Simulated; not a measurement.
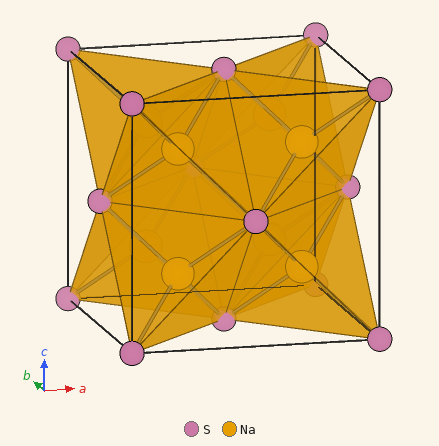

A polyhedral rendering, viewed slightly off an axis. Lines trace the edges of the conventional unit cell.

Na₂S, antifluorite, space group Fm-3m (No. 225), a = 6.441 Å, b = 6.441 Å, c = 6.441 Å, α = 90.00°, β = 90.00°, γ = 90.00°. The structure was taken from a structure type filled with these elements by a generator (whether the compound takes this form wasn't checked). The cell was then strained or its atoms displaced on purpose. It was run through an electronic-structure code as a DFT input.

This one geometry was computed with an electronic-structure code (DFT, plane waves, PAW) at three levels of theory: PBE, HSE06 and r2SCAN. It was relaxed with r2SCAN and then strained.

How does the band gap change with the level of theory?

Answer. PBE: a gap of 2.64 eV, direct; r2SCAN: a gap of 3.20 eV, direct; HSE06: a gap of 3.65 eV, direct.

Collect the results in a table.

Answer.
| level | cutoff (eV) | k-mesh of the run's cell | gap (eV) | pressure (GPa) |
| --- | --- | --- | --- | --- |
| PBE | 420 | 8×8×8 | 2.64 | 1.9 |
| HSE06 | 420 | 6×6×6 | 3.65 | 1.2 |
| r2SCAN | 500 | 8×8×8 | 3.20 | 1.1 |

Gaps are taken on the k-mesh, the band path or extra points of each run.

Wall times with 3 atoms in the input: PBE single point, 1.4 s; r2SCAN single point, 3.3 s; HSE06 single point, 51 s. They ran on 4 threads of Arm Neoverse N1. The times give a sense of scale, and aren't a controlled comparison. The hosts were shared, so the times are rough. The program was a development build.
